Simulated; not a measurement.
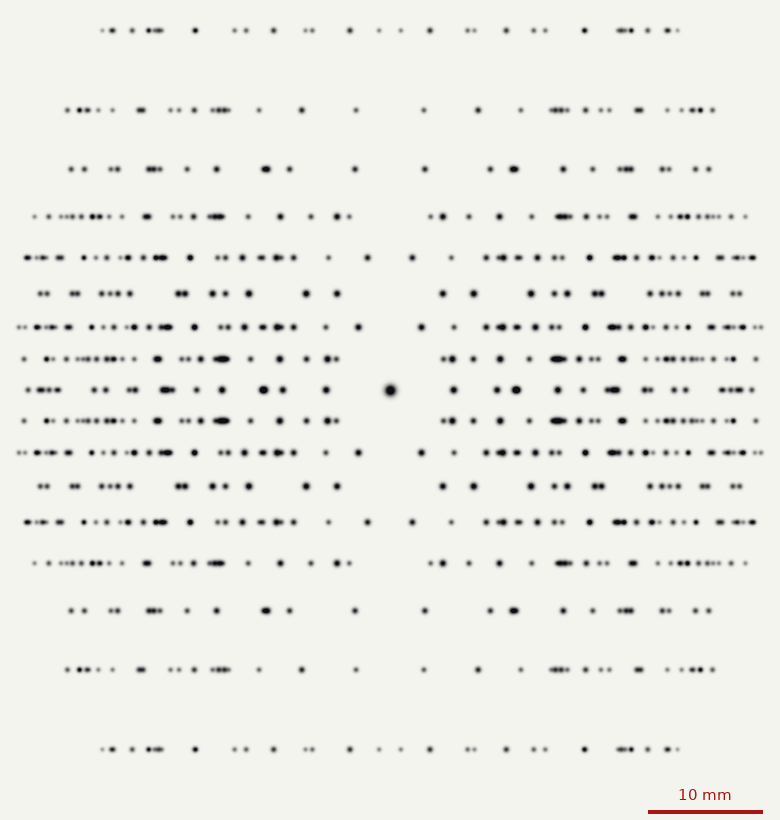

Simulated X-ray rotation photograph: Mo Kα radiation (λ = 0.7107 Å), cylindrical film of radius 30.0 mm unrolled, rotation axis vertical and normal to the beam, kinematic intensities without Lorentz or polarisation factors, the film spanning ±63° about the beam; spots down to d = 0.67 Å.

**What lattice repeat along the rotation axis do the layer lines give?**

The first layer line lies 2.7 mm from the equator, so tan ν = 0.091, sin ν = 0.091 and the period is λ/sin ν = 7.82 Å. Further lines follow at 5.5, 8.5, 11.7, 15.3, 19.5, 24.8, 31.8 mm.

The crystal is Ba, space group P6_3/mmc (No. 194), a = 4.51 Å, c = 7.58 Å (hexagonal axes). Structure: the input geometry of an electronic-structure calculation (not necessarily at equilibrium); the starting structure was generated, so it need not be a known form of this composition.

**About which axis was it rotated?**

About [210] (or an equivalent direction), whose length in the conventional cell is 7.815 Å. The period alone comes close to that of [001] as well.

The HSE06 single point behind this (2 atoms in its input) took 6.3 min of wall time on 4 threads of AMD EPYC 9R45 (Zen 5). Command: `dft run input.yaml --threads 4 --pin off --max-ram 8192MiB --backend cpu --events-out ev --progress --plain --runs-dir out`. The host was shared, and the program was a development build.
